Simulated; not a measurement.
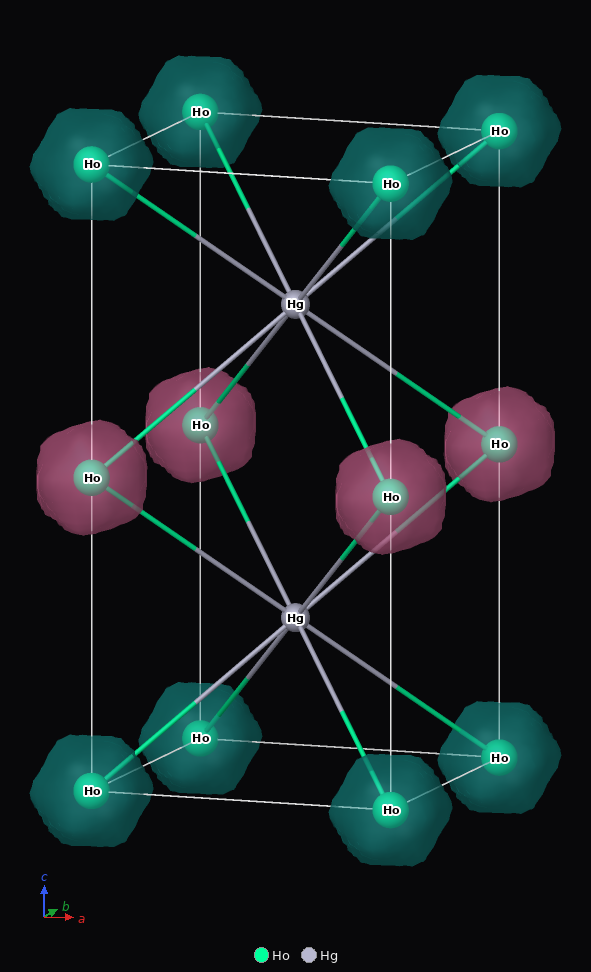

*HoHg. Isosurfaces of the spin density at +0.6 (teal) and −0.6 e/Å³ (pink), seen slightly off an axis. Sticks mark near contacts.*

Space group Pm-3m; started from the CsCl prototype; the SCF solution may not be the lowest one; Hubbard U of 6 eV on Ho f only; spin-polarised.

Level of theory: DFT LDA+U, scalar-relativistic, plane waves, PAW.

The density is the valence pseudo-density of a PAW calculation; it isn't the true density close to the nuclei.

### Which atoms carry the moments, and with what signs?

The spin density sits on Ho: +3.1 μB and −3.1 μB in one cell of 4 atoms: antiferromagnetic in this solution, which needn't be the ground state, with some nearest magnetic neighbours parallel and some opposed. The cell of the calculation (4 atoms) carries 0.0 μB of net spin moment.

Cost: the LDA+U single point behind this (4 atoms in its input) took 39 s of wall time on 4 threads of Arm Neoverse V1, with a peak memory of 1 GiB. The host was shared with other jobs. The program was a development build.
